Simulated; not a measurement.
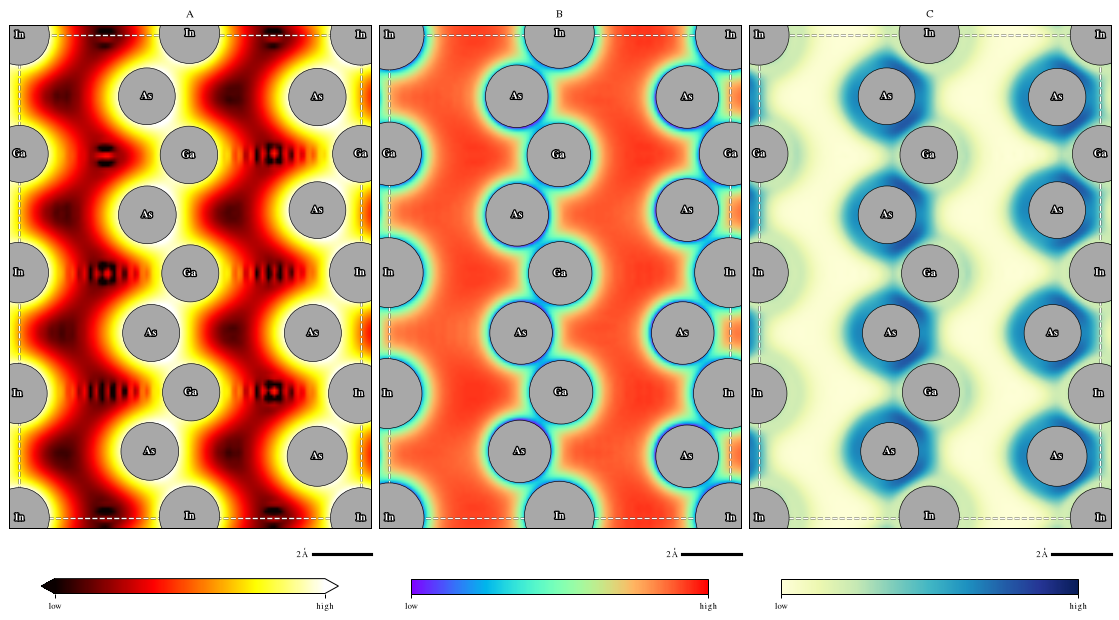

In₁₇Ga₁₅As₃₂: 3 fields on the (110) plane of the conventional cell, with unlabelled colour scales. Grey discs cover the atomic cores.

Space group P1; a generated structure, not necessarily the stable one.

Theory: DFT PBEsol, scalar-relativistic, plane waves, PAW.

### Match the panels to the quantities (electron localisation function, electrostatic potential energy of an electron and valence pseudo-density).

Panel A: valence pseudo-density. Panel B: electrostatic potential energy of an electron (low next to the atoms, rising into the space between them). Panel C: electron localisation function. From the grid: Ga–As (2.47 Å): the density is about 0.48 e/Å³ at the midpoint; the ELF peaks at about 0.75 between the atoms (localised, covalent bonding). In–As (2.59 Å): ρ at the midpoint is about 0.43 e/Å³; the ELF peaks at about 0.75 between the atoms.

Timing: the PBEsol relaxation behind this (64 atoms in its input) took 8.5 min of wall time on 8 threads of AMD EPYC 7R43 (Zen 3), with a peak memory of 26 GiB. The host was shared, and the program was a development build.
